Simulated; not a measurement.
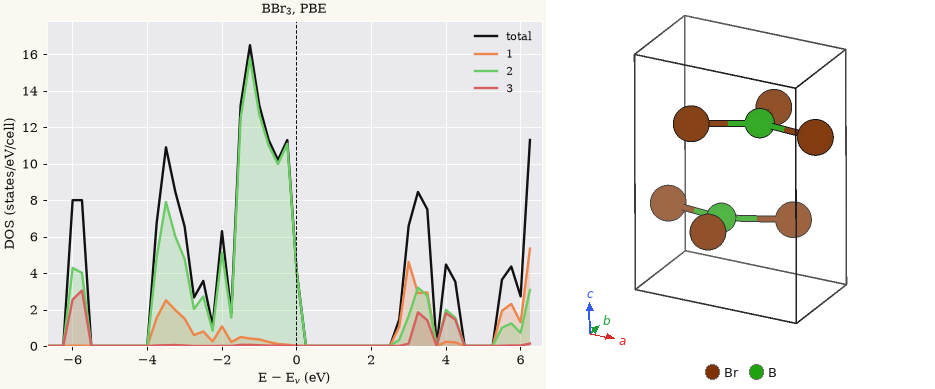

Density of states, beside the structure. Energies are counted from the top of the valence band. The partial curves are projected on Löwdin-orthogonalised atomic shells.

Calculation on BBr₃, space group P1, 8 atoms in the cell, a distorted cell.

Level of theory: DFT with PBE, PAW plane waves, no spin polarisation, 4×4×3 k mesh, 420 eV cutoff.

### The numbered curves are projections. Which is which? The candidates: B 2p, B 2s, Br 4p.

1 is B 2p; 2 is Br 4p; 3 is B 2s.

### Metal or insulator, going by the density of states?

There is a gap; over the k points computed it is 2.73 eV.

The atoms aren't at rest in this cell (largest force 3.2 eV/Å), so the relaxed material can differ.

Timing: the run behind this (8 atoms in its input) needed 47 s of wall time on 2 threads (processor not recorded). The program was a development build.
